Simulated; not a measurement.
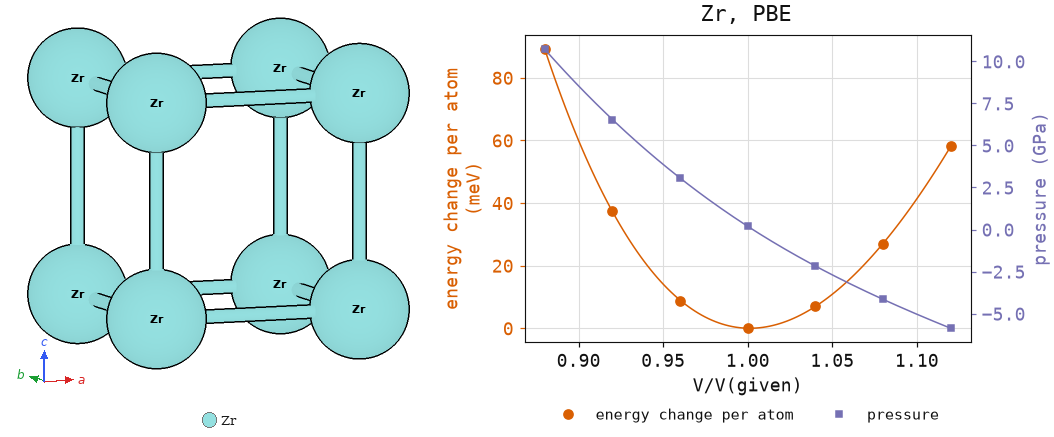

The plot gives the computed energy change per atom and pressure against V/V(given) for Zr, space group Pm-3m (No. 221). The conventional cell is drawn beside the plot.

Cell as given: a = 2.911 Å, b = 2.911 Å, c = 2.911 Å, α = 90.00°, β = 90.00°, γ = 90.00°; 1 atom.

How it was computed, with an electronic-structure code: plane-wave DFT, scalar-relativistic PAW made under PBE with cores redone for the functional, no dispersion; the given relaxed cell is scaled uniformly, energy at zero smearing counts from the unscaled cell, pressure at the given Fermi-Dirac smearing is positive in compression. Level: PBE, spin-polarised. The state reached is without moments.

wave cutoff 420 eV; smearing width 0.05 eV; k mesh 12×12×12.

V(given) is 24.67 Å³/atom.

**Give the fitted equation-of-state parameters.**

A third-order Birch–Murnaghan fit gives V0 = 24.70 Å³/atom, B0 = 64.1 GPa and B′ = 3.8.

**What does the pressure do across the range?**

It falls from 10.71 GPa at V/V(given) 0.88 to −5.87 GPa at 1.12, and changes sign near 1.00.

Caveats: search for a lower magnetic state is off.

Run times: 7 timed runs behind this (PBE equation of state) needed 3.1 to 8.4 s of wall time each (median 4.4 s), on 2 threads of Intel Xeon Platinum 8259CL (Skylake/Cascade Lake). Launch command: `dft run input.yaml --threads 2 --pin off --max-ram 6144MiB --backend cpu --events-out ev --progress --plain --runs-dir out`. The hosts were shared, and the program was a development build.
